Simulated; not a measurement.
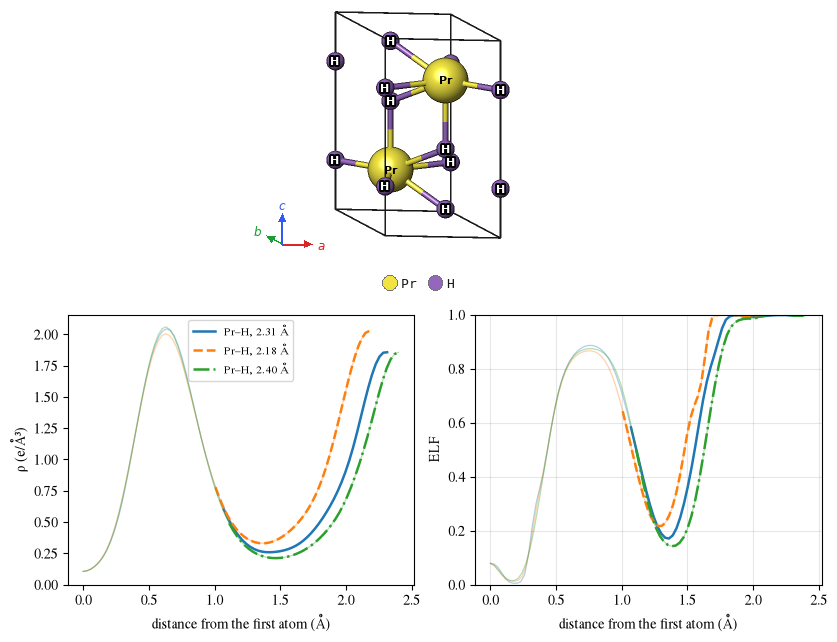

Figure. PrH3. Valence charge density (pseudo) and electron localisation function along straight lines between neighbouring atoms. Thin, pale parts lie inside the atomic spheres. The structure is drawn too.

Space group P6₃/mmc; a generated structure, not necessarily the stable one; changed on purpose from its base cell (volume × 0.88, shape and atoms relaxed); computed pressure about 11 GPa in this cell; computed without spin polarisation; no Hubbard U on the f states and no spin–orbit coupling.

Level of theory: DFT PBE, scalar-relativistic, plane waves, PAW; 4f electrons in the core of a trivalent norm-conserving potential.

In a pseudopotential calculation such maps are meaningful between the atoms, not at the nuclei.

Question: What can be read from the curves?

Answer: Pr–H (2.31 Å): ρ is about 0.43 e/Å³ halfway; the ELF climbs to about 1 towards the hydrogen.
Pr–H (2.18 Å): ρ is about 0.57 e/Å³ halfway; the ELF climbs to about 1 towards the hydrogen.
Pr–H (2.40 Å): the density is about 0.35 e/Å³ at the midpoint; the ELF climbs to about 1 towards the hydrogen.

The PBE fixed-volume relaxation behind this (8 atoms in its input) took 67 s of wall time on one thread of Arm Neoverse V1, with a peak memory of 0.49 GiB. Command: `dft run input.yaml --threads 1 --pin off --max-ram 2816MiB --backend cpu --events-out ev --progress --plain --runs-dir out`. The host was shared with other jobs. The program was a development build.
